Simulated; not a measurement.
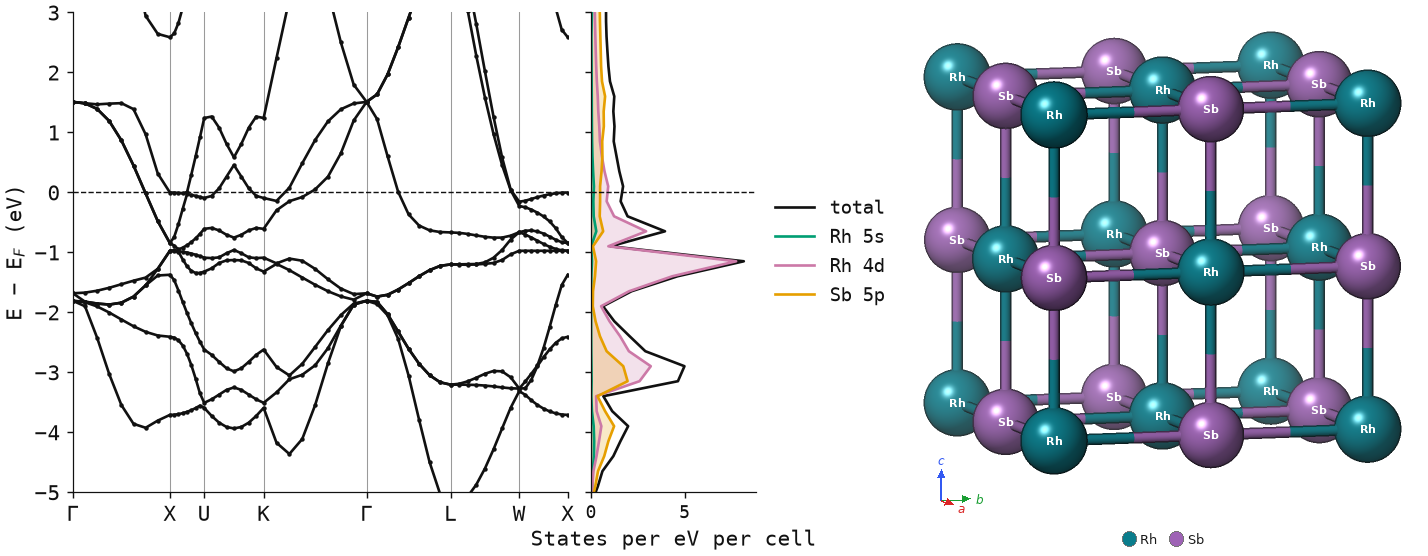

Band structure and density of states of SbRh, space group Fm-3m, 2 atoms in the cell, a structure borrowed from another compound, beside the structure. Computed with an electronic-structure code: DFT with r2SCAN, PAW plane waves, no spin polarisation, 10×10×10 k mesh, 500 eV cutoff, Fermi-Dirac smearing of 0.1 eV. Energies are counted from the Fermi level. The path runs straight from each named point to the next. The partial curves are projected on Löwdin-orthogonalised atomic shells.

A metal: 3 bands cross the Fermi level along this path. The density of states at the Fermi level is about 1.6 per eV and cell (mean within 0.25 eV), or 0.82 per atom. By projected weight, the states within 0.3 eV of the Fermi level are Rh 4d (55 %) and Sb 5p (30 %). Over the range shown, the centre of the Rh 4d weight lies 1.4 eV below the Fermi level, and about 85 % of the shell is filled.

The structure was built from a prototype or by substitution, so it need not be a known phase. The cell is at −16 GPa in this functional.

Time and hardware: the run behind this (2 atoms in its input) took 21 s (wall time) on one thread (processor not recorded). The program was a development build.
